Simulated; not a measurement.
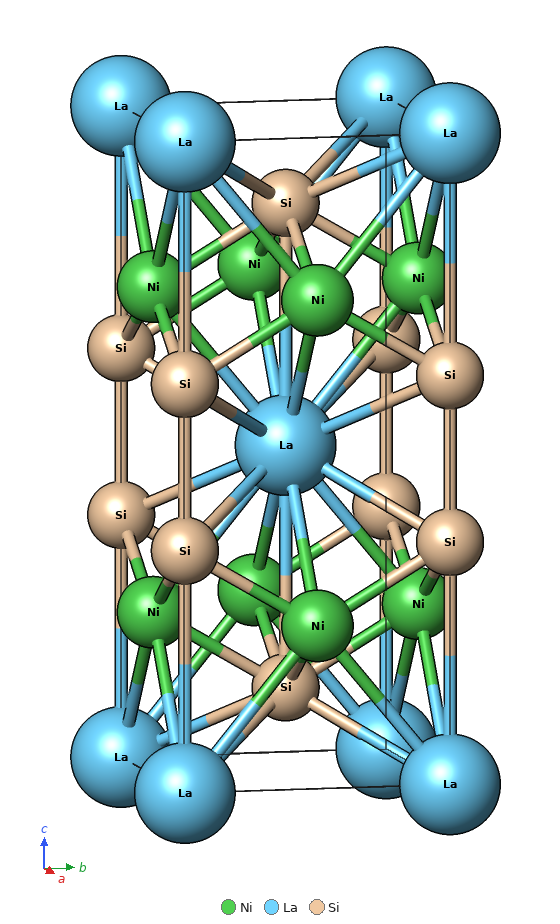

Shown here is a ball-and-stick view of the crystal, taken slightly off an axis. The outline marks the conventional unit cell. Cell: a = 4.05 Å, b = 4.05 Å, c = 9.77 Å, α = 90.00°, β = 90.00°, γ = 90.00°.

Note that this is a generated cell, made by putting these elements into a known structure type (the compound may or may not exist in this form), and that it hasn't been relaxed. It was run through an electronic-structure code as a DFT input.

> Notes on the structure:

Formula: LaSi2Ni2. Space group I4/mmm (No. 139), lattice body-centred tetragonal. Prototype: ThCr₂Si₂ type. The cell has 10 atoms, namely 2 La, 4 Si, 4 Ni. The La atoms are each bonded to ten Si and eight Ni (about 3.1 to 3.6 Å to Si, 3.2 Å to Ni). The Si atoms are each bonded to five La, four Ni and one Si (about 3.1 to 3.6 Å to La, 2.4 Å to Ni, 2.5 Å to Si). The bonds build a three-dimensional framework.

Theory: DFT, PAW plane waves, PBEsol, spin-orbit. Numerical settings: a plane-wave cutoff of 420 eV, k-points about 0.28 Å⁻¹ apart, Fermi-Dirac smearing of 0.1 eV, no moments seeded, so the run stays non-magnetic, spinor wavefunctions.

> How large a gap does the method give, if there is one?

No gap: in this calculation bands cross the Fermi level.

> Predict the Bader charges.

La +1.39 e; Si -0.22 e; Ni -0.48 e.

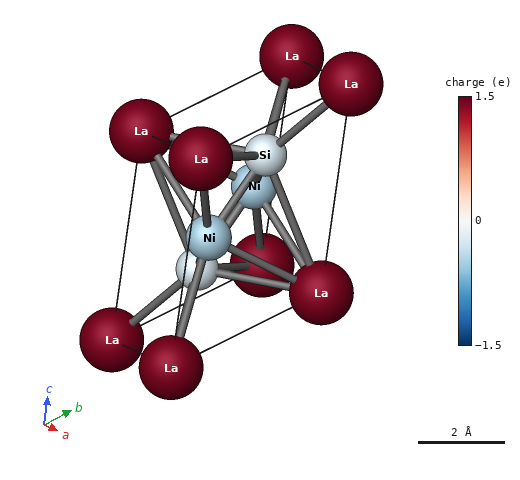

The atoms coloured by those charges. The run's cell of 5 atoms is drawn, so axes and origin can differ from the first picture.

> Is the structure in equilibrium?

No. The largest force is 0.56 eV/Å, on Si. The pressure is -2.1 GPa, so the cell would contract. The stress isn't hydrostatic: its largest component is 3.4 GPa in size.

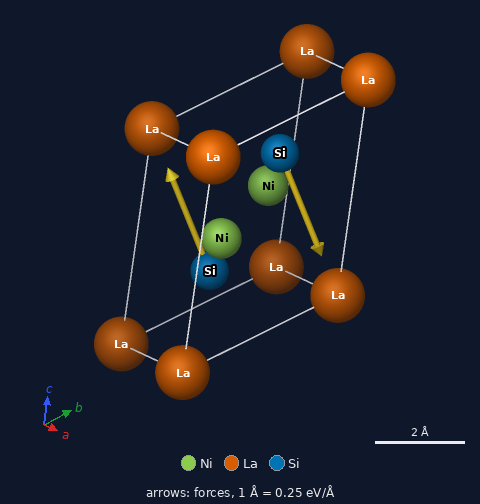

The forces as arrows. The run's cell of 5 atoms is drawn, so axes and origin can differ from the first picture.

Time and hardware: the run behind this (5 atoms in its input) took 65 s of wall time on 2 threads of Intel Xeon Platinum 8375C (Ice Lake), with a peak memory of 0.94 GiB. Launch command: `dft run input.yaml --threads 2 --pin off --max-ram 5120MiB --backend cpu --events-out ev --progress --plain --runs-dir out`. The host was shared, so the time is rough. The program was a development build.
